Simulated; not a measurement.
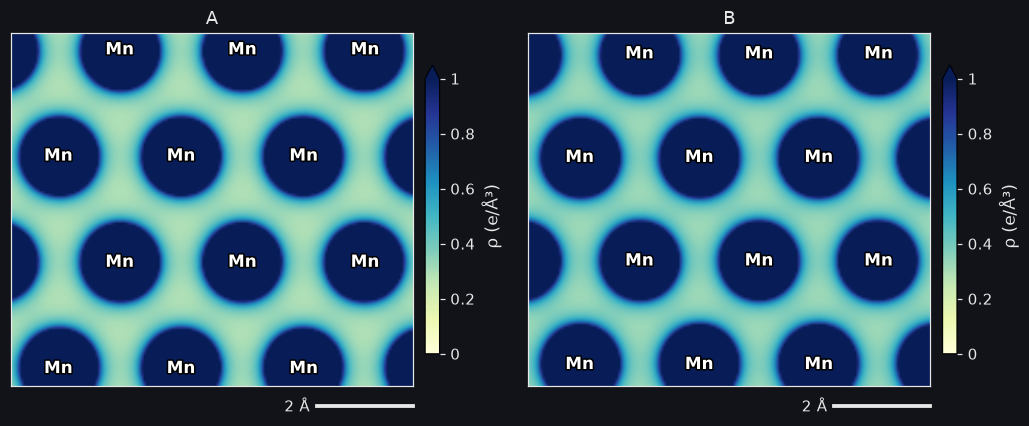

Mn. The valence electron density of two cells that differ in size, on the (001) plane of each (indices in the axes of the calculation cell), at one length scale and on one colour scale; one has 10.9 and the other 11.8 Å³ an atom.

Computed with an electronic-structure code, DFT, revPBE, plane waves (420 eV) with PAW, scalar-relativistic.

Question: Which panel shows the smaller cell, and what does the compression change?

Answer: Panel B is the smaller cell, by 7 % in volume. From the larger cell to the smaller, the shortest Mn–Mn contact goes from 2.55 to 2.49 Å, and the density at its midpoint from 0.33 to 0.37 e/Å³; the pressure goes from −17 to 0.2 GPa; the largest moment (Mn) goes from 0.2 to 0.0 μB.

Cost: of two timed runs behind this (revPBE equation of state), the shorter took 5 s of wall time and the longer 6.3 s, on 2 threads of Arm Neoverse V1. The hosts were shared, and the program was a development build.
